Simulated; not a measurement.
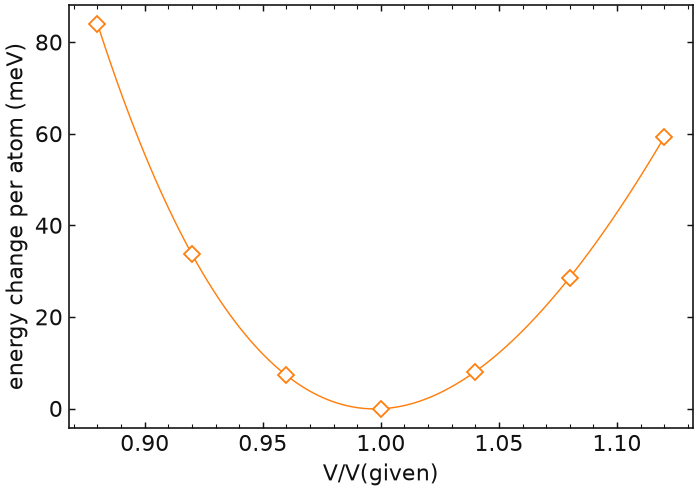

The plot gives the computed energy change per atom against V/V(given).

Method: plane-wave DFT, scalar-relativistic PAW made under PBE with cores redone for the functional, no dispersion; the given relaxed cell is scaled uniformly, energy at zero smearing counts from the unscaled cell, pressure at the given Fermi-Dirac smearing is positive in compression. Level: PBE, no spin polarisation.

### For which of these solids was it computed?
A. As, P6_3/mmc (No. 194), 19.3 Å³/atom
B. Co, P6_3/mmc (No. 194), 10.4 Å³/atom
C. Tl, P6_3/mmc (No. 194), 31.2 Å³/atom

A, As: energy change per atom from 0.00 meV to 84.04 meV, V0 19.25 Å³/atom, B0 80.6 GPa. The others give: Co, energy change per atom from 0 meV to 142 meV, V0 10.31 Å³/atom, B0 255 GPa; Tl, energy change per atom from 0.00 meV to 49.63 meV, V0 31.24 Å³/atom, B0 26.7 GPa.

For Co, limits of the calculation: held non-magnetic: a magnetic state may lie lower.

Run times: 21 timed runs behind this (PBE equation of state; inputs of 4 atoms) took 5.4 to 21 s of wall time each (median 13 s), on one thread of Intel Xeon Platinum 8259CL (Skylake/Cascade Lake). The hosts were shared, and the program was a development build.
